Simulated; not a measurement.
# TaN/SiC/TaN: conductance against the thickness of the layer, part 3 of 6

Wanted: T(E), the conductance and its decay constant for TaN/SiC/TaN. Both electrodes are TaN rock salt(111); the barrier is SiC wurtzite(0001) (whole bilayers). In the first transport cell, after relaxation, the nearest pair of electrode and barrier is Ta–C at 2.16 Å, along the normal, at the lower face and Ta–C at 2.63 Å, along the normal, at the upper one. All share a net of side 3.125 Å, which strains the lower electrode by +0.0 % and the barrier by +1.1 %, against typed lattice constants near PBE's. The first steps treat the bulk electrodes alone.

PBE DFT, plane waves, PAW files (the session's first sound run).

So far. Step 3 (Relaxation): The largest force component on a free atom ends at 0.0094 eV/Å. The work functions of the outer faces are 5.68 and 5.23 eV.

### 4. T(E) of the junction

This step: PBE DFT, plane waves, PAW files; ballistic transmission by layer matching between semi-infinite leads.

System of this step: TaN/SiC/TaN. The cell holds 38 atoms: 16 Ta, 14 N, 4 C and 4 Si. Cell: a = 3.125 Å, b = 3.125 Å, c = 62.042 Å, α = 90.0°, β = 90.0°, γ = 120.0°. Regions: left electrode, 15 atoms (8 Ta and 7 N); barrier, 8 atoms (4 C and 4 Si); right electrode, 15 atoms (8 Ta and 7 N). Vacuum lies along c.

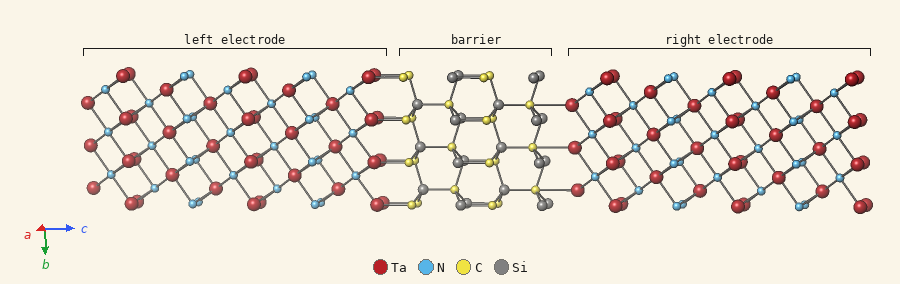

The cell of this step (tantalum red, nitrogen blue, carbon yellow, silicon grey). Bonds to atoms that aren't drawn are left out. 1×3×1 cells are drawn. Some periodic images of atoms are drawn too.

The relaxed core is set between ideal electrode layers (this cell holds 8 atomic planes between the electrodes; where that differs from the relaxed slab, whole periods were copied in or cut out without a new relaxation), which the solver continues as semi-infinite leads. A wide energy window on a coarse mesh (12×12) shows where the Fermi level lies against the barrier's bands; the projected density of states shows how far the metals' states reach in.

Input file input.yaml:

```yaml
crystal:
  lattice:
    - [3.125, 0.0, 0.0]
    - [-1.5625, 2.7063293868, 0.0]
    - [0.0, 0.0, 62.0424722372]
  atoms:
    - { symbol: Ta, position: [0.33333333, 0.66666667, 0.112825936] }
    - { symbol: "N", position: [0.66666667, 0.33333333, 0.1333450335] }
    - { symbol: Ta, position: [0.0, 0.0, 0.1538641311] }
    - { symbol: "N", position: [0.33333333, 0.66666667, 0.1743832287] }
    - { symbol: Ta, position: [0.66666667, 0.33333333, 0.1949023262] }
    - { symbol: "N", position: [0.0, 0.0, 0.2154214238] }
    - { symbol: Ta, position: [0.33333333, 0.66666667, 0.2359405214] }
    - { symbol: "N", position: [0.66666667, 0.33333333, 0.256459619] }
    - { symbol: Ta, position: [0.0, 0.0, 0.2769787165] }
    - { symbol: "N", position: [0.33333333, 0.66666667, 0.2974978141] }
    - { symbol: Ta, position: [0.66666667, 0.33333333, 0.3180169117] }
    - { symbol: "N", position: [0.0, 0.0, 0.3385360092] }
    - { symbol: Ta, position: [0.33333333, 0.66666667, 0.3590551068] }
    - { symbol: "N", position: [0.66666667, 0.33333333, 0.3795742044] }
    - { symbol: Ta, position: [0.0, 0.0, 0.4009700714] }
    - { symbol: C, position: [0.0, 0.0, 0.4358038186] }
    - { symbol: Si, position: [0.33333333, 0.66666667, 0.4443967555] }
    - { symbol: C, position: [0.33333333, 0.66666667, 0.4761666898] }
    - { symbol: Si, position: [0.0, 0.0, 0.4852856055] }
    - { symbol: C, position: [0.0, 0.0, 0.5168713403] }
    - { symbol: Si, position: [0.33333333, 0.66666667, 0.5259893873] }
    - { symbol: C, position: [0.33333333, 0.66666667, 0.5575083437] }
    - { symbol: Si, position: [0.0, 0.0, 0.5670138363] }
    - { symbol: Ta, position: [0.33333333, 0.66666667, 0.5999718674] }
    - { symbol: "N", position: [0.66666667, 0.33333333, 0.6204257956] }
    - { symbol: Ta, position: [0.0, 0.0, 0.6409448932] }
    - { symbol: "N", position: [0.33333333, 0.66666667, 0.6614639908] }
    - { symbol: Ta, position: [0.66666667, 0.33333333, 0.6819830883] }
    - { symbol: "N", position: [0.0, 0.0, 0.7025021859] }
    - { symbol: Ta, position: [0.33333333, 0.66666667, 0.7230212835] }
    - { symbol: "N", position: [0.66666667, 0.33333333, 0.743540381] }
    - { symbol: Ta, position: [0.0, 0.0, 0.7640594786] }
    - { symbol: "N", position: [0.33333333, 0.66666667, 0.7845785762] }
    - { symbol: Ta, position: [0.66666667, 0.33333333, 0.8050976738] }
    - { symbol: "N", position: [0.0, 0.0, 0.8256167713] }
    - { symbol: Ta, position: [0.33333333, 0.66666667, 0.8461358689] }
    - { symbol: "N", position: [0.66666667, 0.33333333, 0.8666549665] }
    - { symbol: Ta, position: [0.0, 0.0, 0.887174064] }
kpoints:
  mp_grid: { grid: [12, 12, 1] }
scf:
  occupations: { method: fermi_dirac, width: 0.1 }
  max_iter: 150
hamiltonian:
  xc: pbe
output:
  transmission:
    kmesh: [12, 12]
    e_range: [-2.5, 2.5]
    de: 0.1
    leads: [[6, 8], [30, 32]]
  dos: { projected: true, e_range: [-6, 5], de: 0.05 }
  write_potential: true
  write_density: true
  volumetric_format: npy
  elf: true
```

Command:

```
$ dft run input.yaml --threads 4 --pin off --max-ram 12288MiB --backend cpu --events-out ev --progress --plain --runs-dir out
```

Numbers of over 12 decimals in the logs are rounded to 6 here.

Output:

```text
[...]
Crystal: 38 atoms, lattice volume = 524.711 Å³
Basis set: ecut = 420 eV, 10179 PW (Γ)
Bands: 193, of which v1, the nominal top of the filled ones, is band 155 counted from 1 (154 counted from 0)
Symmetry: 6 space group operations
[...]
k-points: 19 of 144 (time reversal used)
[...]
SCF iter   1: F=—  HF=-167861.111360 eV  |F-HF|=—  |Δ(HF+E_count)|=         —  Δρ=1.27e-2  dr2=8.67e1  ethr=1.77e-3  ⟨swp⟩=7.9  Hψ=17915  notcnv=0  defer=1
[...]
SCF iter  10: F=-167860.498452 eV  HF=-167860.498452 eV  |F-HF|=5.36e-9  |Δ(HF+E_count)|=   1.54e-9  Δρ=6.38e-7  dr2=6.27e-9  ethr=3.23e-11  ⟨swp⟩=14.1  Hψ=11188  notcnv=0
SCF 1 converged in 10 iterations: F = -167860.498452 eV  dr2 = 6.27e-9
[...]
transmission: 109 of 1083 steps passed
transmission: 219 of 1083 steps passed
[...]
transmission: 1083 of 1083 steps passed
WARN: The output density's exchange-correlation potential varies sharply where the density is thin. Do not read a vacuum level from v_tot or v_xc, or from such a field of the output density. On a cell that repeats whose density bears no net charge and no dipole along the vacuum's axis use v_es (v_loc + v_h of the components); under efield.dipole_correction with no amplitude use v_es + v_field, which holds any externa [...]
SCF converged after 10 iterations
Free energy (F): -167860.498452 eV
[...]
Internal energy: -167859.987477 eV  (E = F + TS)
E sigma→0 (E₀):  -167860.242965 eV
Entropy (-TS):   -0.510975 eV (-13.447 meV/atom)
Fermi energy:    14.396529 eV
[...]
--- Band table (eV; the first three rows and the last of 19) ---
  k-point 0: bands = [... 151 lower, 13.1645, 13.3177, 13.3177, 13.3579, 13.4035, 13.4035, 13.4497, 13.7261, ... 34 higher]
  k-point 1: bands = [... 151 lower, 13.2650, 13.3843, 13.4287, 13.5113, 13.5961, 13.6076, 13.7193, 13.7521, ... 34 higher]
  k-point 2: bands = [... 151 lower, 13.5349, 13.5746, 13.5942, 13.8228, 13.9171, 13.9834, 14.0602, 14.1195, ... 34 higher]
  k-point 18: bands = [... 151 lower, 14.1078, 14.1296, 14.1608, 14.3933, 14.5053, 14.5229, 14.8312, 14.8629, ... 34 higher]
--- Transmission ---
  basis      : 73 plane waves across, 57 finite elements along
  points     : 19, standing for a mesh of 12 x 12
  energies   : 51 from -2.500000 to 2.500000 eV about the Fermi level, 0.100000 eV apart; the leads are filled to 0.000000 eV, and channels, transmission and decay are at 0.000000 eV
  crystal 0  : Ta1N1, at the sites [6, 8], period 2.5461 Å, over 17.82 Å; its Hamiltonian steps by up to 21.6 meV
    offset         : up to 0.0000 Å between an atom of the period and one for which it stands
    channels       : 1.875000e0 a spin
    conductance    : none, the energies end too early or step too widely for 300 K: set another output.transmission.e_range or a lower de, or, where they end at an eighth of basis.ecutwfc, a higher one
    slowest decay  : 0.0249 /Å at (0.3333, 0.3333)
[...]
channels       : 1.875000e0 a spin
[...]
slowest decay  : 0.0240 /Å at (0.3333, 0.3333)
  junction   : crystal 0 to crystal 1, 17.06 to 44.73 Å
    transmission   : 4.165106e-2 a spin
[...]
```

Elapsed: 3.2 min, on 4 threads of Arm Neoverse V1, shared host; peak memory 3.5 GiB; 12 min of CPU time.

This step gave:

```
free energy                                         : -167860.4985 eV
Fermi energy                                        : 14.40 eV
level to which the leads are filled                 : 0 eV from the Fermi level
transmission at the Fermi level (a spin, zone mean) : 0.04165
channels of the lower lead                          : 1.875
channels of the upper lead                          : 1.875
potential step in the lower lead                    : 21.6 meV
potential step in the upper lead                    : 18.4 meV
```

One spin. Transmission, zone mean against energy, zero at the Fermi level:

```tsv
energy (eV)	transmission, zone mean
-2.500	0.0211
-2.200	0.0701
-2.000	0.0354
-1.700	0.144
-1.500	0.0147
-1.000	0.00484
-0.500	0.0130
0.000	0.0417
0.500	0.00555
1.000	0.00679
1.500	0.0150
2.000	0.0529
2.500	0.148
```

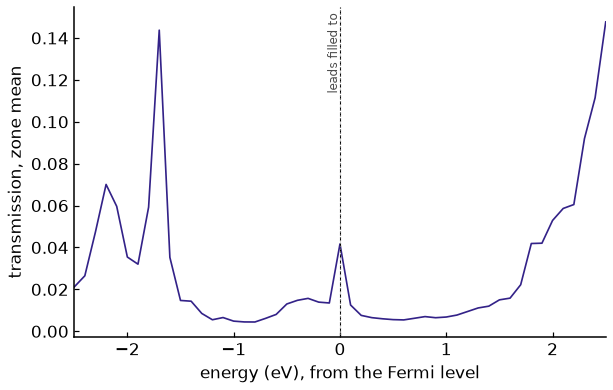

Transmission, zone mean, plotted against energy.

One spin. Open channels, zone mean against energy, zero at the Fermi level:

```tsv
energy (eV)	lower lead	upper lead
-2.500	0.812	0.812
-2.000	1.12	1.12
-1.500	1.33	1.33
-1.000	1.54	1.54
-0.500	1.67	1.67
0.000	1.88	1.88
0.500	1.72	1.81
1.000	2.43	2.43
1.500	2.94	2.90
2.000	3.31	3.27
2.500	2.5	2.5
```

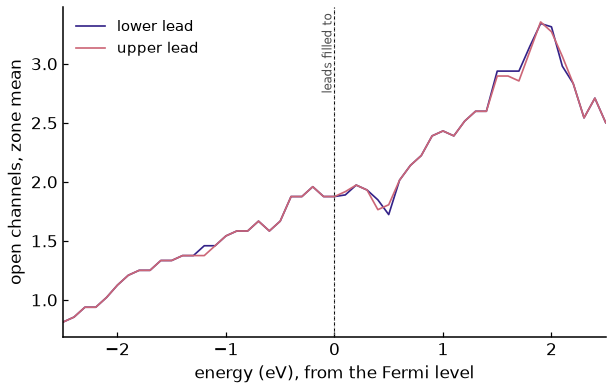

Open channels, zone mean, plotted against energy.

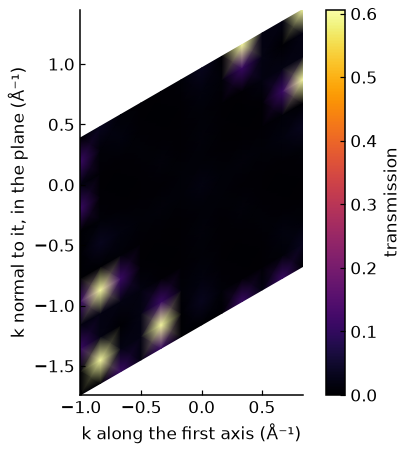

Transmission over k1 and k2. At 0.0000 eV from the Fermi level.

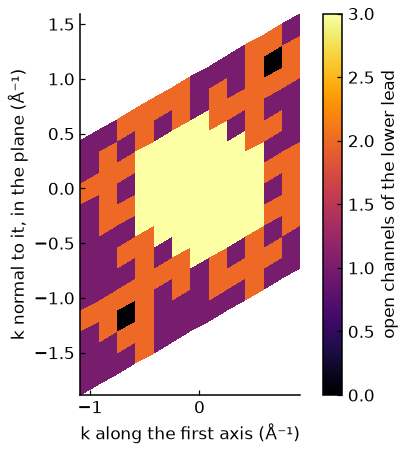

Open channels of the lower lead over k1 and k2. At 0.0000 eV from the Fermi level.

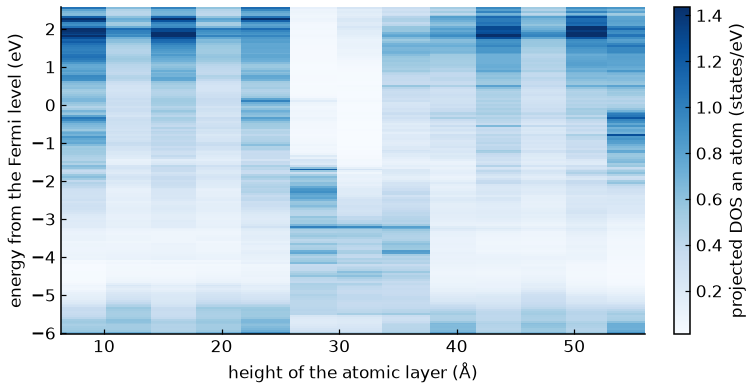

Projected DOS an atom over height of the atomic layer and energy from the Fermi level. Layers: Ta N Ta N Ta N Ta N Ta N Ta N Ta N Ta C Si C Si C Si C Si Ta N Ta N Ta N Ta N Ta N Ta N Ta N Ta; projections on atoms miss part of the total, and the computed bands can run out at the top of the range; a column is the mean of 3 neighbouring layers, the last of those left over.

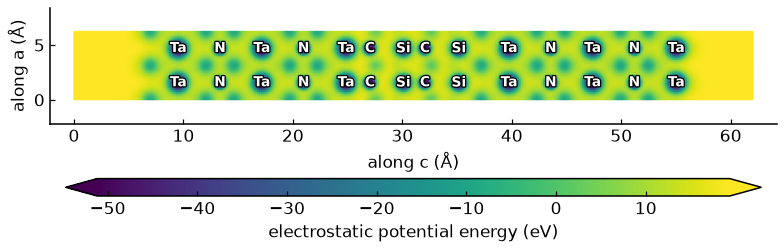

Electrostatic potential energy in the ca plane at fractional y = 0.000, with atoms of Ta and N and C and Si within 0.2 Å of it. With pseudopotentials it is smooth inside the atoms' cores, unlike the true potential. The map starts off the cell's origin, so that atoms lie inside it.

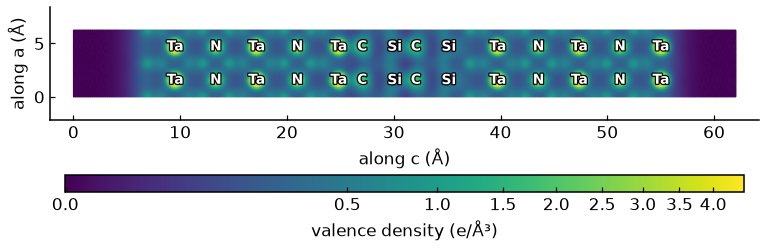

Valence density in the ca plane at fractional y = 0.000, with atoms of Ta and N and C and Si within 0.2 Å of it. It is the smooth field of the valence electrons, not physical close to the nuclei. The map starts off the cell's origin, so that atoms lie inside it. The colour scale is stretched toward low values.

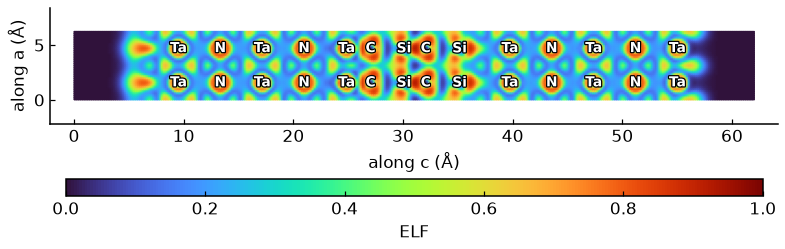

ELF in the ca plane at fractional y = 0.000, with atoms of Ta and N and C and Si within 0.2 Å of it. It is the smooth field of the valence electrons, not physical close to the nuclei. The map starts off the cell's origin, so that atoms lie inside it.

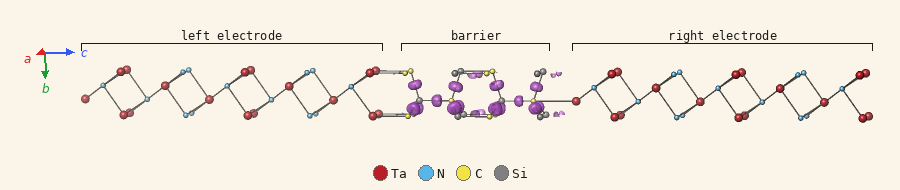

Surface of ELF = 0.85. Bonds to atoms that aren't drawn are left out.

At the Fermi level the transmission is 0.042, as a zone mean for one spin on this coarse mesh. At the Fermi level the layers of this cell's barrier hold from 0.014 to 0.095 states an eV and atom. In the worse lead the potential repeats within 22 meV, which the program lets pass.

(Continued in part 4 of 6.)

[Logs are printed without paths, hosts, clocks, repeated set-up lines and the standing remarks that a program may print on its own settings, such as how far it seeks lower states.]

[Hosts, paths, dates, database ids (printed as entryN), source tags and the programs' standing remarks are cut or masked in the printed files.]
